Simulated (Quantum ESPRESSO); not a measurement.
# Single-point calculation, with input and output: Cu

System: Cu (I4/mmm, 1 atom in the cell).
Method: Kohn-Sham DFT of a periodic cell, LDA, GBRV 1.5 LDA, no spin polarisation (Quantum ESPRESSO 7.5).

The structure was built on a prototype by a generator; it need not be a known phase.

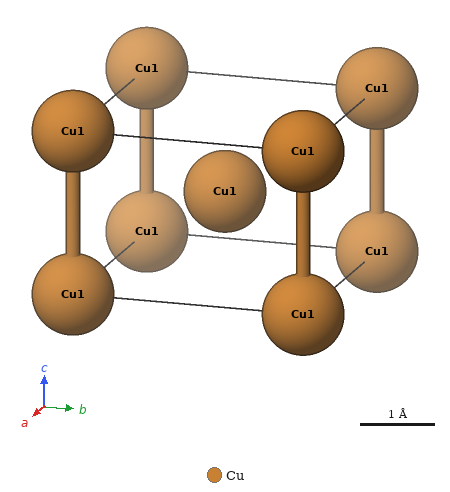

Figure 1. The structure as given in the input (ball-and-stick view of the cell 2 times as large as that of the calculation, set on its symmetry axes, seen slightly off an axis; atoms are numbered from 1 in the order of the input). An atom can appear more than once, as a periodic image.

Key numbers:

| quantity | value |
| --- | --- |
| outcome | converged |
| space group (tolerance 0.01 Å) | I4/mmm (139) |
| electrons treated | 19 |
| free energy | −5490.3339 eV |
| Fermi energy | 14.666 eV |
| gap on the k-point mesh | none (metallic) |
| pressure | −9.32 GPa |
| largest force (length of the vector) | under 0.001 eV/Å |
| hardware | 1 thread of Intel Xeon (Granite Rapids), 128 GiB of memory available, shared host |
| wall time | 2.8 min |
| peak memory | 0.26 GiB |

Input:
```
&CONTROL
  calculation = 'scf'
  prefix = 'pwscf'
  outdir = './tmp'
  pseudo_dir = './pseudo'
  tprnfor = .true.
  tstress = .true.
  disk_io = 'nowf'
/
&SYSTEM
  ibrav = 0
  nat = 1
  ntyp = 1
  ecutwfc = 56
  ecutrho = 448
  nbnd = 16
  occupations = 'smearing'
  smearing = 'mp'
  degauss = 0.00734986
/
&ELECTRONS
  conv_thr = 2d-10
  electron_maxstep = 120
  mixing_beta = 0.5
/
ATOMIC_SPECIES
Cu    63.5460 cu_lda_v1.2.uspp.F.UPF
CELL_PARAMETERS angstrom
  -1.6400000000    1.6400000000    1.1500000000
   1.6400000000   -1.6400000000    1.1500000000
   1.6400000000    1.6400000000   -1.1500000000
ATOMIC_POSITIONS crystal
Cu     0.0000000000    0.0000000000    0.0000000000
K_POINTS automatic
16 16 20 0 0 0
```

Launch command:
```bash
OMP_NUM_THREADS=1 pw.x -in pw.in > pw.out
```

Log:
```
This program is part of the open-source Quantum ESPRESSO suite
     for quantum simulation of materials; please cite
         "P. Giannozzi et al., J. Phys.:Condens. Matter 21 395502 (2009);
         "P. Giannozzi et al., J. Phys.:Condens. Matter 29 465901 (2017);
         "P. Giannozzi et al., J. Chem. Phys. 152 154105 (2020);
          URL
     in publications or presentations arising from this work. More details at

     Message from routine setup:
     using ibrav=0 with symmetry is DISCOURAGED, use correct ibrav instead

     G-vector sticks info
     --------------------
     sticks:   dense  smooth     PW     G-vecs:    dense   smooth      PW
     Sum         683     339    139                13407     4719    1239

     Using Slab Decomposition

     bravais-lattice index     =            0
     lattice parameter (alat)  =       4.8921  a.u.
     unit-cell volume          =      83.4915 (a.u.)^3
     number of atoms/cell      =            1
     number of atomic types    =            1
     number of electrons       =        19.00
     number of Kohn-Sham states=           16
     kinetic-energy cutoff     =      56.0000  Ry
     charge density cutoff     =     448.0000  Ry
     scf convergence threshold =      2.0E-10
     mixing beta               =       0.5000
     number of iterations used =            8  plain     mixing
     Exchange-correlation= SLA  PZ   NOGX NOGC
                           (   1   1   0   0   0   0   0)

     celldm(1)=   4.892055  celldm(2)=   0.000000  celldm(3)=   0.000000
     celldm(4)=   0.000000  celldm(5)=   0.000000  celldm(6)=   0.000000

     crystal axes: (cart. coord. in units of alat)
               a(1) = (  -0.633507   0.633507   0.444227 )
               a(2) = (   0.633507  -0.633507   0.444227 )
               a(3) = (   0.633507   0.633507  -0.444227 )

     reciprocal axes: (cart. coord. in units 2 pi/alat)
               b(1) = ( -0.000000  0.789257  1.125550 )
               b(2) = (  0.789257 -0.000000  1.125550 )
               b(3) = (  0.789257  0.789257  0.000000 )

     PseudoPot. # 1 for Cu read from file:
     cu_lda_v1.2.uspp.F.UPF
     Pseudo is Ultrasoft + core correction, Zval = 19.0
     Generated by new atomic code, or converted to UPF format
     Using radial grid of  867 points,  6 beta functions with:
                l(1) =   0
                l(2) =   0
                l(3) =   1
                l(4) =   1
                l(5) =   2
                l(6) =   2
     Q(r) pseudized with  8 coefficients,  rinner =    1.150   1.150   1.150
                                                       1.150   1.150

     atomic species   valence    mass     pseudopotential
     Cu               19.00    63.54600     Cu( 1.00)

     16 Sym. Ops., with inversion, found

   Cartesian axes

     site n.     atom                  positions (alat units)
         1        Cu     tau(   1) = (   0.0000000   0.0000000   0.0000000  )

     number of k points=  1198  Methfessel-Paxton smearing, width (Ry)=  0.0073

     Number of k-points >= 100: set verbosity='high' to print them.

     Dense  grid:    13407 G-vectors     FFT dimensions: (  36,  36,  36)

     Smooth grid:     4719 G-vectors     FFT dimensions: (  24,  24,  24)

     Check: negative core charge=   -0.000002

     Initial potential from superposition of free atoms

     starting charge      18.0000, renormalised to      19.0000
     Starting wfcs are   13 randomized atomic wfcs +    3 random wfcs

     Self-consistent Calculation

     iteration #  1     ecut=    56.00 Ry     beta= 0.50
     Davidson diagonalization with overlap
     ethr =  1.00E-02,  avg # of iterations =  6.2

     total energy              =    -400.49397113 Ry
     estimated scf accuracy    <       5.90116400 Ry

     iteration #  2     ecut=    56.00 Ry     beta= 0.50
     Davidson diagonalization with overlap
     ethr =  1.00E-02,  avg # of iterations =  3.0

     total energy              =    -402.95948913 Ry
     estimated scf accuracy    <       6.52536112 Ry

     iteration #  3     ecut=    56.00 Ry     beta= 0.50
     Davidson diagonalization with overlap
     ethr =  1.00E-02,  avg # of iterations =  2.0

     total energy              =    -403.55244761 Ry
     estimated scf accuracy    <       0.43621149 Ry

     iteration #  4     ecut=    56.00 Ry     beta= 0.50
     Davidson diagonalization with overlap
     ethr =  2.30E-03,  avg # of iterations =  1.0

     total energy              =    -403.56299835 Ry
     estimated scf accuracy    <       0.16267553 Ry

     iteration #  5     ecut=    56.00 Ry     beta= 0.50
     Davidson diagonalization with overlap
     ethr =  8.56E-04,  avg # of iterations =  1.0

     total energy              =    -403.50715948 Ry
     estimated scf accuracy    <       0.17754370 Ry

     iteration #  6     ecut=    56.00 Ry     beta= 0.50
     Davidson diagonalization with overlap
     ethr =  8.56E-04,  avg # of iterations =  1.4

     total energy              =    -403.53137358 Ry
     estimated scf accuracy    <       0.00119261 Ry

     iteration #  7     ecut=    56.00 Ry     beta= 0.50
     Davidson diagonalization with overlap
     ethr =  6.28E-06,  avg # of iterations =  4.3

     total energy              =    -403.52925890 Ry
     estimated scf accuracy    <       0.01359796 Ry

     iteration #  8     ecut=    56.00 Ry     beta= 0.50
     Davidson diagonalization with overlap
     ethr =  6.28E-06,  avg # of iterations =  3.0

     total energy              =    -403.53245402 Ry
     estimated scf accuracy    <       0.00088178 Ry

     iteration #  9     ecut=    56.00 Ry     beta= 0.50
     Davidson diagonalization with overlap
     ethr =  4.64E-06,  avg # of iterations =  1.1

     total energy              =    -403.53184283 Ry
     estimated scf accuracy    <       0.00208455 Ry

     iteration # 10     ecut=    56.00 Ry     beta= 0.50
     Davidson diagonalization with overlap
     ethr =  4.64E-06,  avg # of iterations =  1.3

     total energy              =    -403.53209576 Ry
     estimated scf accuracy    <       0.00001310 Ry

     iteration # 11     ecut=    56.00 Ry     beta= 0.50
     Davidson diagonalization with overlap
     ethr =  6.89E-08,  avg # of iterations =  2.2

     total energy              =    -403.53209696 Ry
     estimated scf accuracy    <       0.00001149 Ry

     iteration # 12     ecut=    56.00 Ry     beta= 0.50
     Davidson diagonalization with overlap
     ethr =  6.05E-08,  avg # of iterations =  1.0

     total energy              =    -403.53209719 Ry
     estimated scf accuracy    <       0.00000253 Ry

     iteration # 13     ecut=    56.00 Ry     beta= 0.50
     Davidson diagonalization with overlap
     ethr =  1.33E-08,  avg # of iterations =  1.0

     total energy              =    -403.53209712 Ry
     estimated scf accuracy    <       0.00000116 Ry

     iteration # 14     ecut=    56.00 Ry     beta= 0.50
     Davidson diagonalization with overlap
     ethr =  6.13E-09,  avg # of iterations =  1.0

     total energy              =    -403.53209713 Ry
     estimated scf accuracy    <       0.00000019 Ry

     iteration # 15     ecut=    56.00 Ry     beta= 0.50
     Davidson diagonalization with overlap
     ethr =  1.01E-09,  avg # of iterations =  1.2

     total energy              =    -403.53209711 Ry
     estimated scf accuracy    <       0.00000007 Ry

     iteration # 16     ecut=    56.00 Ry     beta= 0.50
     Davidson diagonalization with overlap
     ethr =  3.79E-10,  avg # of iterations =  2.0

     total energy              =    -403.53209712 Ry
     estimated scf accuracy    <       0.00000014 Ry

     iteration # 17     ecut=    56.00 Ry     beta= 0.50
     Davidson diagonalization with overlap
     ethr =  3.79E-10,  avg # of iterations =  1.3

     total energy              =    -403.53209714 Ry
     estimated scf accuracy    <          3.8E-10 Ry

     iteration # 18     ecut=    56.00 Ry     beta= 0.50
     Davidson diagonalization with overlap
     ethr =  2.00E-12,  avg # of iterations =  2.5

     total energy              =    -403.53209714 Ry
     estimated scf accuracy    <          3.9E-10 Ry

     iteration # 19     ecut=    56.00 Ry     beta= 0.50
     Davidson diagonalization with overlap
     ethr =  2.00E-12,  avg # of iterations =  1.0

     End of self-consistent calculation

     Number of k-points >= 100: set verbosity='high' to print the bands.

     the Fermi energy is    14.6655 ev

!    total energy              =    -403.53209714 Ry
     estimated scf accuracy    <          1.4E-11 Ry
     smearing contrib. (-TS)   =       0.00000019 Ry
     internal energy E=F+TS    =    -403.53209733 Ry

     The total energy is F=E-TS. E is the sum of the following terms:
     one-electron contribution =    -278.33089580 Ry
     hartree contribution      =     149.67307864 Ry
     xc contribution           =     -38.22706397 Ry
     ewald contribution        =    -236.64721620 Ry

     convergence has been achieved in  19 iterations

     Forces acting on atoms (cartesian axes, Ry/au):

     atom    1 type  1   force =     0.00000000    0.00000000    0.00000000

     Total force =     0.000000     Total SCF correction =     0.000000

     Computing stress (Cartesian axis) and pressure

          total   stress  (Ry/bohr**3)                   (kbar)     P=      -93.23
  -0.00136262  -0.00000000  -0.00000000         -200.45       -0.00       -0.00
  -0.00000000  -0.00136262  -0.00000000           -0.00     -200.45       -0.00
  -0.00000000  -0.00000000   0.00082388           -0.00       -0.00      121.20

=------------------------------------------------------------------------------=
   JOB DONE.
=------------------------------------------------------------------------------=
```

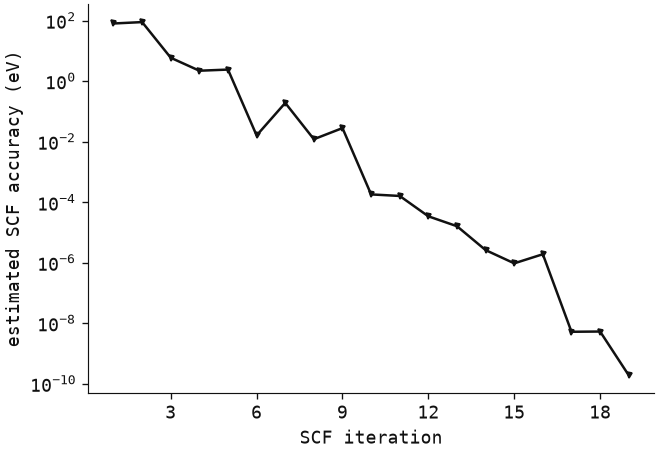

Figure 2. Convergence of the self-consistent field: estimated SCF accuracy against the iteration. The field takes 19 iterations in all.
